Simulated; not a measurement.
## Nudged elastic band of Ti12H (part 2 of 2)

Continued. System: Ti12H (defect cell, 13 atoms in the cell). Method: DFT PBE, scalar-relativistic, plane waves, PAW, no spin polarisation; cutoff 420 eV, 4×3×5 k-mesh, Fermi–Dirac smearing of 0.15 eV. One setting was made poor on purpose. It belongs to a series of runs on one base structure; here: band between the two ends.

Geometry of the input (Å; fractional positions):
```
5.9000  0.0000  0.0000
-4.4250  7.6643  0.0000
0.0000  0.0000  4.6846
Ti 0.0012  0.0016  -0.0018
Ti 0.1659  0.2216  0.4962
Ti -0.0018  0.3318  0.0001
Ti 0.1641  0.5518  0.4999
Ti -0.0076  0.6639  0.0013
Ti 0.1637  0.8912  0.4978
Ti 0.5030  0.0042  -0.0009
Ti 0.6683  0.2237  0.4984
Ti 0.5008  0.3338  0.0023
Ti 0.6652  0.5537  0.5002
Ti 0.5034  0.6640  0.0011
Ti 0.6732  0.8912  0.4976
H  0.3331  0.7776  0.7483
```

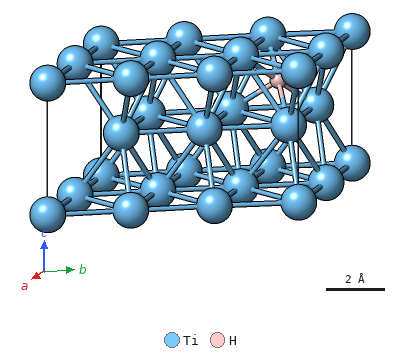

Figure 1. The structure as given in the input (ball-and-stick view of the cell of the calculation, seen slightly off an axis). An atom can appear more than once, as a periodic image.

Output, continued
```
  k-point 0: bands = ["-43.6171", "-43.5668", "-43.5367", "-43.5188", "-43.4896", "-43.4702", "-43.4564", "-43.4417", "-43.4359", "-43.4343", "-43.4212", "-43.4198", "-20.1792", "-20.0628", "-20.0100", "-20.0050", "-19.9914", "-19.9650", "-19.9516", "-19.9431", "-19.9317", "-19.8986", "-19.8911", "-19.8885", "-19.8807", "-19.8718", "-19.8302", "-19.8204", "-19.7808", "-19.7466", "-19.7172", "-19.7048", "-19.6932", "-19.6828", "-19.6622", "-19.6434", "-19.6389", "-19.6040", "-19.5971", "-19.5858", "-19.5784", "-19.5665", "-19.5528", "-19.5366", "-19.5227", "-19.4877", "-19.4765", "-19.4746", "6.2305", "8.1485", "9.5744", "9.9922", "10.6444", "10.8560", "10.8718", "10.9613", "11.2976", "11.3873", "11.4742", "11.5098", "11.5387", "11.5604", "11.5990", "11.7547", "11.7810", "12.0766", "12.2580", "12.3717", "12.5401", "12.6511", "13.3570", "13.5386", "13.5691", "13.7191", "13.7831", "13.8024", "13.8477", "13.8558", "13.9125", "13.9476", "13.9481", "13.9859", "14.0309", "14.0371", "14.0490", "14.0702", "14.2000", "14.2722", "14.3413", "14.4421"]
  k-point 1: bands = ["-43.6077", "-43.5629", "-43.5356", "-43.5152", "-43.4856", "-43.4671", "-43.4611", "-43.4447", "-43.4404", "-43.4369", "-43.4264", "-43.4252", "-20.1204", "-20.0991", "-20.0579", "-20.0394", "-20.0280", "-20.0229", "-19.9850", "-19.9623", "-19.9445", "-19.9165", "-19.8905", "-19.8349", "-19.8337", "-19.8150", "-19.8086", "-19.8024", "-19.7605", "-19.7280", "-19.7089", "-19.6925", "-19.6754", "-19.6678", "-19.6570", "-19.6419", "-19.6109", "-19.5986", "-19.5916", "-19.5793", "-19.5729", "-19.5665", "-19.5637", "-19.5490", "-19.5464", "-19.5356", "-19.4837", "-19.4827", "6.4298", "8.2732", "9.7356", "10.0037", "10.5026", "10.6417", "10.8390", "10.9203", "11.2165", "11.3613", "11.4224", "11.4933", "11.7939", "11.8214", "11.8522", "11.8689", "11.9279", "12.1874", "12.3189", "12.3579", "12.5289", "12.6672", "13.1075", "13.4194", "13.4321", "13.5730", "13.6895", "13.7341", "13.7525", "13.8412", "13.8467", "13.8579", "13.9385", "14.0157", "14.0678", "14.1313", "14.1516", "14.1869", "14.2336", "14.3014", "14.3353", "14.3423"]
  k-point 2: bands = ["-43.5888", "-43.5558", "-43.5338", "-43.5123", "-43.4812", "-43.4649", "-43.4556", "-43.4533", "-43.4482", "-43.4410", "-43.4386", "-43.4355", "-20.1282", "-20.0863", "-20.0652", "-20.0577", "-20.0413", "-20.0328", "-20.0253", "-20.0155", "-19.9800", "-19.9753", "-19.9465", "-19.8050", "-19.7743", "-19.7509", "-19.7342", "-19.7239", "-19.7169", "-19.7033", "-19.6827", "-19.6716", "-19.6655", "-19.6559", "-19.6375", "-19.6337", "-19.6288", "-19.6159", "-19.6095", "-19.5974", "-19.5904", "-19.5804", "-19.5771", "-19.5652", "-19.5509", "-19.5478", "-19.5011", "-19.5007", "6.7944", "8.6737", "9.6942", "10.1842", "10.3722", "10.6144", "10.8002", "10.8310", "10.8926", "10.9399", "11.1261", "11.2140", "12.1138", "12.2506", "12.2623", "12.2986", "12.3268", "12.4248", "12.6379", "12.6638", "12.7032", "12.7318", "12.8037", "13.1638", "13.2100", "13.3112", "13.4881", "13.5185", "13.5420", "13.6110", "13.7931", "13.8201", "13.8338", "13.9588", "13.9869", "14.0607", "14.1515", "14.5112", "14.5220", "14.5517", "14.5914", "14.6047"]
  k-point 30: bands = ["-43.5807", "-43.5735", "-43.5477", "-43.5099", "-43.4897", "-43.4735", "-43.4544", "-43.4443", "-43.4405", "-43.4376", "-43.4329", "-43.4244", "-20.0667", "-20.0477", "-20.0219", "-20.0130", "-19.9979", "-19.9926", "-19.9634", "-19.9522", "-19.9412", "-19.8951", "-19.8568", "-19.8287", "-19.7967", "-19.7909", "-19.7830", "-19.7754", "-19.7572", "-19.7514", "-19.7350", "-19.7258", "-19.6998", "-19.6979", "-19.6850", "-19.6546", "-19.6408", "-19.6369", "-19.6292", "-19.6198", "-19.5991", "-19.5909", "-19.5761", "-19.5566", "-19.5444", "-19.5322", "-19.5252", "-19.5132", "6.8576", "8.6310", "9.2005", "9.9560", "10.5576", "10.8522", "11.2587", "11.3203", "11.4628", "11.5215", "11.5339", "11.5929", "11.7502", "11.9264", "11.9907", "12.0380", "12.1449", "12.1973", "12.2428", "12.2754", "12.3149", "12.5089", "12.8138", "12.8407", "13.2834", "13.3597", "13.4375", "13.5024", "13.5462", "13.6322", "13.6811", "13.7696", "13.8404", "13.9307", "14.0099", "14.0815", "14.1283", "14.1518", "14.2004", "14.2695", "14.3260", "14.4188"]
this run last wrote the band of iteration 3 to [file]
--- NEB band (6 images, 3 band iterations, 102 SCF iterations) ---
  forward barrier  = 0.610706 eV
  backward barrier = 0.610793 eV
  lagrangian_above_aufbau_ev (what the smearing adds, to first order; not taken off the barriers): saddle image -0.532774 eV, end points -0.585044 and -0.585021 eV
  energies are F+E_penalty+E_count in eV, relative to image 0
  image     s (Å)  Δ vs image 0  max|band force component| (eV/Å)
      0    0.0000      0.000000                                 —
      1    0.4543      0.264954                          2.684e-2
  *   2    0.9087      0.610706                          1.692e-2
      3    1.3630      0.608531                          1.690e-2
      4    1.8173      0.260484                          2.655e-2
      5    2.2716     -0.000088                                 —
  highest-image geometry (image 2):
  cell:  # Å, volume = 211.8354 Å³
    - [5.9, 0.0, 0.0]
    - [-4.425, 7.664325, 0.0]
    - [0.0, 0.0, 4.6846]
  atoms:
    - { symbol: Ti, position: [0.0010094244431564589, 0.0018507986939422414, -0.0023914623602166733] }
    - { symbol: Ti, position: [0.16749360703164767, 0.22247063589534052, 0.49968136747556496] }
    - { symbol: Ti, position: [-0.0021189468479962947, 0.3319196742571303, 3.0294613010964623e-5] }
    - { symbol: Ti, position: [0.16121964628547422, 0.5479575579016595, 0.49688703294791764] }
    - { symbol: Ti, position: [-0.015923922582645744, 0.660905318788648, 0.0018887055785464769] }
    - { symbol: Ti, position: [0.16311773211723823, 0.8931303229448908, 0.4957874421380915] }
    - { symbol: Ti, position: [0.5068602186018366, 0.009504975095105036, 0.000934811024638944] }
    - { symbol: Ti, position: [0.6672037043183279, 0.22388373479310336, 0.500878160290554] }
    - { symbol: Ti, position: [0.5013605255267495, 0.33425391360056766, 0.002556029837760563] }
    - { symbol: Ti, position: [0.6638950523232534, 0.5521852515242065, 0.5015615427601333] }
    - { symbol: Ti, position: [0.5071414144632654, 0.661370540348089, 0.001823371000639771] }
    - { symbol: Ti, position: [0.676572003434866, 0.8934725166563434, 0.4958023533684897] }
    - { symbol: H, position: [0.33271377888482717, 0.7769725815009753, 0.5488256613248693] }
```

The last band as extended XYZ (Å, eV, eV/Å)
```
13
Lattice="5.9000 0.0000 0.0000 -4.4250 7.6643 0.0000 0.0000 0.0000 4.6846" Properties=species:S:1:pos:R:3:forces:R:3 image=0 energy=-30012.88900
Ti   -0.0001    0.0123   -0.0084    0.0043   0.0002   0.0050
Ti   -0.0022    1.6988    2.3244    0.0067   0.0016  -0.0156
Ti   -1.4788    2.5429    0.0006    0.0104   0.0116   0.0090
Ti   -1.4737    4.2293    2.3418    0.0037  -0.0150  -0.0133
Ti   -2.9826    5.0885    0.0062    0.0125  -0.0024   0.0115
Ti   -2.9779    6.8306    2.3322   -0.0146   0.0108  -0.0186
Ti    2.9489    0.0321   -0.0043   -0.0045  -0.0114   0.0026
Ti    2.9530    1.7144    2.3347   -0.0052  -0.0075  -0.0052
Ti    1.4776    2.5582    0.0108   -0.0119  -0.0030   0.0130
Ti    1.4746    4.2439    2.3430   -0.0032   0.0012   0.0036
Ti    0.0320    5.0892    0.0049   -0.0135  -0.0031   0.0106
Ti    0.0283    6.8308    2.3309    0.0146   0.0122  -0.0190
H    -1.4753    5.9595    3.5056    0.0007   0.0049   0.0164
13
Lattice="5.9000 0.0000 0.0000 -4.4250 7.6643 0.0000 0.0000 0.0000 4.6846" Properties=species:S:1:pos:R:3:forces:R:3 image=1 energy=-30012.62405
Ti   -0.0013    0.0125   -0.0179    0.0075  -0.0090  -0.0976
Ti    0.0021    1.7032    2.3459   -0.0026   0.0021  -0.0620
Ti   -1.4814    2.5432    0.0088    0.0079   0.0009  -0.0534
Ti   -1.4729    4.2122    2.3188    0.0002   0.0289  -0.1065
Ti   -3.0054    5.0734    0.0078    0.0413   0.0261  -0.0618
Ti   -2.9823    6.8398    2.3064    0.0118  -0.0214  -0.1232
Ti    2.9486    0.0542   -0.0033   -0.0057  -0.0528  -0.0874
Ti    2.9483    1.7162    2.3532    0.0039  -0.0056  -0.0517
Ti    1.4792    2.5614    0.0349   -0.0116  -0.0034   0.0013
Ti    1.4736    4.2344    2.3554   -0.0003   0.0137  -0.0545
Ti    0.0527    5.0771    0.0068   -0.0443   0.0234  -0.0645
Ti    0.0319    6.8416    2.3061   -0.0106  -0.0177  -0.1222
H    -1.4742    5.9600    3.0401    0.0026   0.0150   0.8834
13
Lattice="5.9000 0.0000 0.0000 -4.4250 7.6643 0.0000 0.0000 0.0000 4.6846" Properties=species:S:1:pos:R:3:forces:R:3 image=2 energy=-30012.27830
Ti   -0.0022    0.0142   -0.0112    0.0066  -0.0107  -0.0586
Ti    0.0038    1.7051    2.3408    0.0017   0.0102  -0.0352
Ti   -1.4812    2.5439    0.0001    0.0066   0.0005  -0.0289
Ti   -1.4735    4.1997    2.3277    0.0000  -0.0069  -0.0733
Ti   -3.0185    5.0654    0.0088    0.0024   0.0040  -0.0063
Ti   -2.9897    6.8452    2.3226   -0.0110  -0.0075  -0.0838
Ti    2.9484    0.0728    0.0044   -0.0046   0.0028  -0.0178
Ti    2.9458    1.7159    2.3464   -0.0008  -0.0003  -0.0190
Ti    1.4790    2.5618    0.0120   -0.0098   0.0087   0.0091
Ti    1.4736    4.2321    2.3496   -0.0001   0.0019  -0.0144
Ti    0.0656    5.0690    0.0085   -0.0036   0.0036  -0.0059
Ti    0.0382    6.8479    2.3226    0.0080  -0.0018  -0.0827
H    -1.4751    5.9550    2.5710    0.0045  -0.0044   0.4168
13
Lattice="5.9000 0.0000 0.0000 -4.4250 7.6643 0.0000 0.0000 0.0000 4.6846" Properties=species:S:1:pos:R:3:forces:R:3 image=3 energy=-30012.28047
Ti   -0.0026    0.0140    0.0083    0.0066  -0.0106   0.0595
Ti    0.0034    1.7050    2.3405    0.0017   0.0101   0.0362
Ti   -1.4816    2.5439   -0.0034    0.0065   0.0004   0.0296
Ti   -1.4738    4.1998    2.3540   -0.0003  -0.0069   0.0749
Ti   -3.0187    5.0654   -0.0118    0.0020   0.0038   0.0059
Ti   -2.9900    6.8452    2.3593   -0.0111  -0.0076   0.0856
Ti    2.9480    0.0727   -0.0074   -0.0045   0.0028   0.0179
Ti    2.9455    1.7159    2.3349   -0.0008  -0.0003   0.0196
Ti    1.4786    2.5617   -0.0154   -0.0097   0.0087  -0.0089
Ti    1.4732    4.2320    2.3319    0.0001   0.0021   0.0148
Ti    0.0651    5.0689   -0.0116   -0.0032   0.0037   0.0059
Ti    0.0377    6.8477    2.3592    0.0072  -0.0022   0.0843
H    -1.4756    5.9549    2.1055    0.0054  -0.0039  -0.4252
13
Lattice="5.9000 0.0000 0.0000 -4.4250 7.6643 0.0000 0.0000 0.0000 4.6846" Properties=species:S:1:pos:R:3:forces:R:3 image=4 energy=-30012.62852
Ti   -0.0025    0.0122    0.0147    0.0074  -0.0087   0.0968
Ti    0.0008    1.7028    2.3355   -0.0025   0.0021   0.0622
Ti   -1.4824    2.5429   -0.0120    0.0077   0.0008   0.0533
Ti   -1.4739    4.2121    2.3627    0.0000   0.0285   0.1062
Ti   -3.0057    5.0735   -0.0101    0.0408   0.0257   0.0616
Ti   -2.9836    6.8395    2.3752    0.0115  -0.0216   0.1226
Ti    2.9474    0.0537    0.0003   -0.0056  -0.0530   0.0875
Ti    2.9472    1.7160    2.3282    0.0038  -0.0058   0.0518
Ti    1.4781    2.5611   -0.0381   -0.0113  -0.0033  -0.0007
Ti    1.4725    4.2342    2.3263    0.0003   0.0140   0.0546
Ti    0.0516    5.0769   -0.0098   -0.0437   0.0237   0.0650
Ti    0.0305    6.8412    2.3751   -0.0108  -0.0177   0.1218
H    -1.4759    5.9596    1.6364    0.0024   0.0152  -0.8827
13
Lattice="5.9000 0.0000 0.0000 -4.4250 7.6643 0.0000 0.0000 0.0000 4.6846" Properties=species:S:1:pos:R:3:forces:R:3 image=5 energy=-30012.88909
Ti   -0.0021    0.0121    0.0047    0.0072   0.0002  -0.0004
Ti   -0.0040    1.6982    2.3565    0.0094   0.0032   0.0149
Ti   -1.4802    2.5423   -0.0044    0.0084   0.0110  -0.0075
Ti   -1.4756    4.2272    2.3401    0.0037  -0.0056   0.0099
Ti   -2.9811    5.0896   -0.0082   -0.0094  -0.0115  -0.0202
Ti   -2.9813    6.8308    2.3497   -0.0030   0.0090   0.0172
Ti    2.9471    0.0301    0.0016   -0.0045  -0.0031  -0.0054
Ti    2.9516    1.7138    2.3462   -0.0070  -0.0079   0.0066
Ti    1.4758    2.5575   -0.0145   -0.0088  -0.0009  -0.0141
Ti    1.4725    4.2438    2.3378   -0.0001   0.0009   0.0008
Ti    0.0285    5.0894   -0.0078   -0.0025  -0.0047  -0.0114
Ti    0.0300    6.8319    2.3520   -0.0078   0.0027   0.0095
H    -1.4820    5.9579    1.1711    0.0142   0.0068  -0.0001
```

Key numbers

- outcome: converged
- highest image above the start: 0.611 eV
- highest image above the end: 0.611 eV
- electrons treated: 145
- hardware: 4 threads of INTEL XEON PLATINUM @ 2.10GHz (Emerald Rapids), 24 GiB of memory available, shared host
- wall time: 2 min (CPU time 7.7 min)
- peak memory: 2.5 GiB

Remarks

A deliberately poor setting: no climbing. Whether the highest image is a saddle point, and of what order, was not checked.
